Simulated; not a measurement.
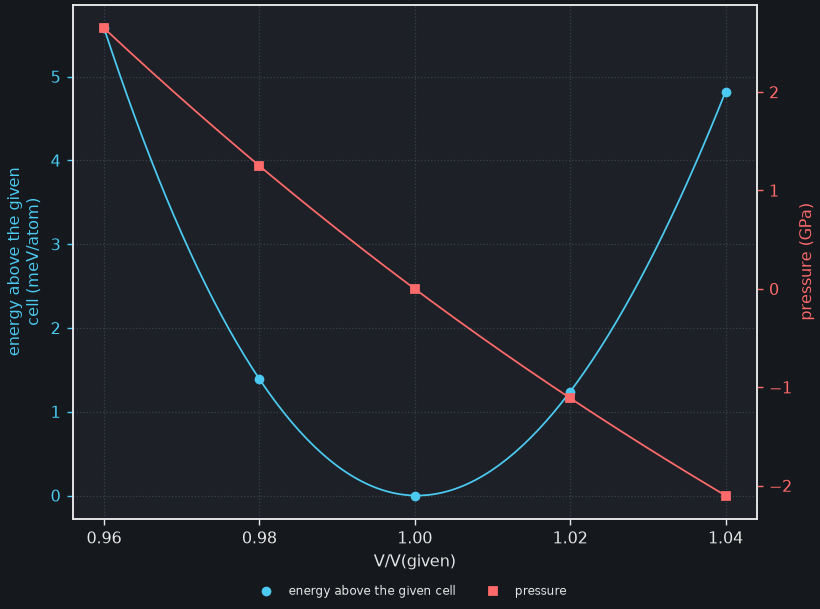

Caption: Energy above the given cell and pressure against V/V(given) for EuF₂, space group Fm-3m (No. 225) (cell built by us, not taken from a database).

V(given) is 17.56 Å³/atom.

The energy above the given cell is 5.58 meV/atom at V/V(given) 0.96 and 4.82 meV/atom at 1.04; the lowest computed point is at V/V(given) 1.00 (0.00 meV/atom). The pressure falls from 2.65 GPa at V/V(given) 0.96 to −2.10 GPa at 1.04, and changes sign near 1.00. The bulk modulus is 59 GPa. The bulk modulus pressure slope is 3.56. The gap on the k mesh is 2.92 eV.

Calculation: plane-wave density functional theory, PAW datasets, Gaussian smearing 0.05 eV: equation of state, the given zero-pressure cell scaled in volume with shape and atoms relaxed (as far as symmetry leaves them free). Level: RPBE with D4, collinear spin. Hubbard U_eff: Eu 6 eV. The state reached is ferromagnetic.

```
                setting   value
exact exchange fraction       0
          fraction rule   fixed
     exchange screening   0 1/Å
            wave cutoff  420 eV
                 k mesh   8×8×8
```

Starting cell:
```cif
data_structure
_symmetry_space_group_name_H-M 'P 1'
_symmetry_Int_Tables_number 1
_cell_length_a 4.2078
_cell_length_b 4.2078
_cell_length_c 4.2078
_cell_angle_alpha 60.000
_cell_angle_beta 60.000
_cell_angle_gamma 60.000
_cell_volume 52.68
loop_
_atom_site_label
_atom_site_type_symbol
_atom_site_fract_x
_atom_site_fract_y
_atom_site_fract_z
_atom_site_occupancy
Eu1 Eu 0.00000 0.00000 0.00000 1
F1 F 0.25000 0.25000 0.25000 1
F2 F 0.75000 0.75000 0.75000 1
```

Caveats: no spin-orbit coupling, which matters for these elements; state of the open shells carried from another run.

Run times: 5 of the runs behind this (inputs of 3 atoms) took 2.3 to 2.4 s of wall time each (median 2.3 s), on 4 threads of Arm Neoverse V2. Launch command: `dft run input.yaml --threads 4 --pin off --max-ram 6144MiB --backend cpu --events-out ev --progress --plain --runs-dir out`. The hosts were shared, and the program was a development build.
